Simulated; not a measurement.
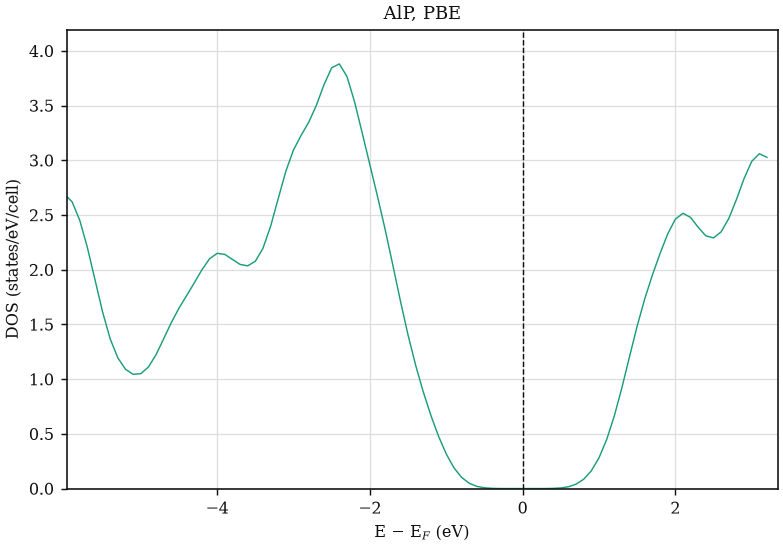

Density of states. Energies are counted from the Fermi level. The DOS curve is built from the levels of the k mesh with Gaussians 0.55 eV wide, which also blur the band edges; ripples of that width can come from the mesh.

System: wurtzite AlP, space group P6_3mc (No. 186), 4 atoms in the cell, relaxed with r2SCAN.

```xyz
4
Lattice="3.8666 0.0000 0.0000 -1.9333 3.3485 0.0000 0.0000 0.0000 6.3521" Properties=species:S:1:pos:R:3 pbc="T T T"
Al    0.0000    2.2324    0.0010
Al    1.9333    1.1162    3.1771
P     0.0000    2.2324    2.3810
P     1.9333    1.1162    5.5571
```

PBE, built-in PAW set, no spin polarisation, no spin-orbit coupling, 12×12×4 k mesh, 420 eV cutoff.

Is there a gap at the Fermi level, and how wide?

There is a gap; over the k points computed it is 1.95 eV (indirect; the smallest direct gap on the k mesh is 2.41 eV).

Where is the tallest peak of the filled states in the window?

Within the window shown, the tallest peak of the filled states lies 1.4 eV under the valence-band top, at about 3.9 states per eV and cell.

LDA, GGA and most meta-GGA functionals understate gaps. The usual form of AlP is zincblende.

The PBE band structure behind this (4 atoms in its input) took 7 s (wall time) on 2 threads of Arm Neoverse V1. Command: `dft run input.yaml --threads 2 --pin off --max-ram 2211MiB --backend cpu --events-out ev --progress --plain --runs-dir out`. The host was shared, and the program was a development build.
